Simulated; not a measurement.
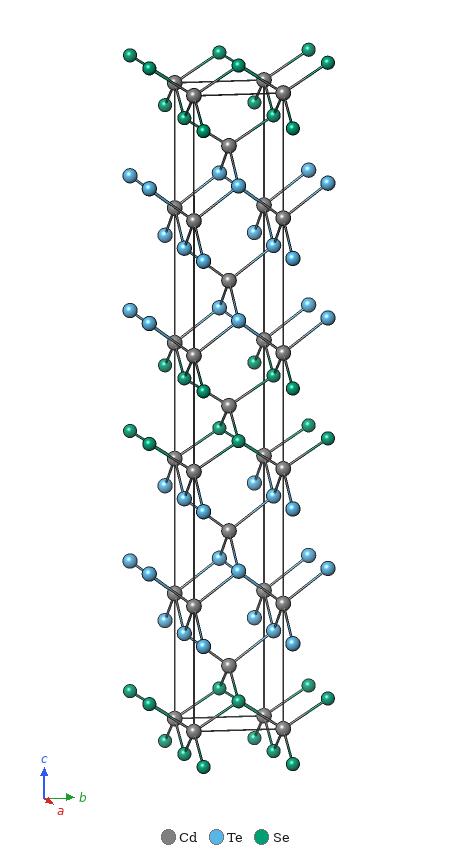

The figure gives a ball-and-stick picture of the atoms, viewed slightly off an axis. One conventional unit cell is framed, with atoms on its boundary repeated. A few atoms beyond the faces are included. Cell: a = 4.57 Å, b = 4.57 Å, c = 32.13 Å, α = 90.00°, β = 90.00°, γ = 90.00°.

Origin of the cell: a structure type filled with these elements by a generator (whether the compound takes this form wasn't checked). Earlier steps of the study, as a rule a relaxation of our own, may have changed the cell and positions, so they can lie some per cent off the listed ones. A calculation with the program used it as input.

Caption:

Answer. Formula: Cd₅Te₃Se₂. Space group I-4m2 (No. 119), lattice body-centred tetragonal. The cell comprises 2 formula units: 10 Cd, 6 Te, 4 Se. Each Te has four Cd in a tetrahedral arrangement at about 2.8 Å. Each Se atom is coordinated by four Cd in a tetrahedral arrangement at about 2.7 Å. Cd takes three kinds of site: 4e with two Te and two Se in a tetrahedral arrangement (about 2.8 Å to Te, 2.7 Å to Se); 2a with four Se in a tetrahedral arrangement at about 2.7 Å; 4e with four Te in a tetrahedral arrangement at about 2.8 Å. The bonds build a three-dimensional framework.

Level of theory and settings: unnamed code, DFT PBE, scalar-relativistic, plane waves, PAW, cutoff 420 eV, k-points about 0.16 Å⁻¹ apart, Gaussian smearing of 0.02 eV, no spin polarisation.

What does the calculation say: metal or gapped?

Answer. A semiconductor at this level, with a gap of 0.43 eV, direct.

How are the electrons shared out in a Bader analysis?

Answer. Cd +0.52 to +0.72 e; Te -0.52 e; Se -0.73 e.

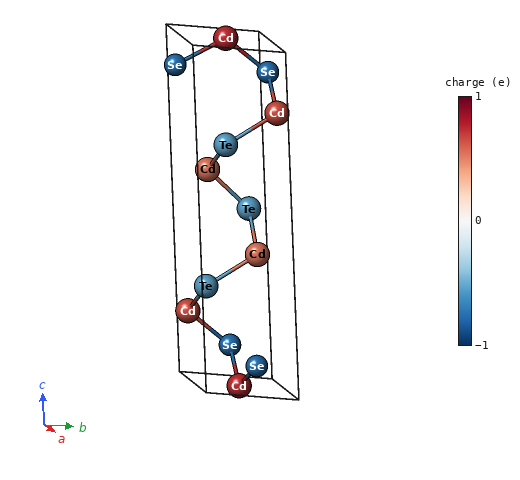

The atoms coloured by those charges. The run's cell of 10 atoms is drawn in a reduced setting, so axes and origin can differ from the first picture.

Does the calculation find this structure at rest?

Answer. Yes. All forces vanish to within 0.01 eV/Å. The pressure is 0.0 GPa, close to zero.

Run time: the PBE single point behind this (10 atoms in its input) took 16 min of wall time on 4 threads of Intel Xeon Platinum 8259CL (Skylake/Cascade Lake), with a peak memory of 6.1 GiB. The command was `dft run input.yaml --threads 4 --pin off --max-ram 8192MiB --backend cpu --events-out ev --progress --plain --runs-dir out`. The host was shared with other jobs. The program was a development build.
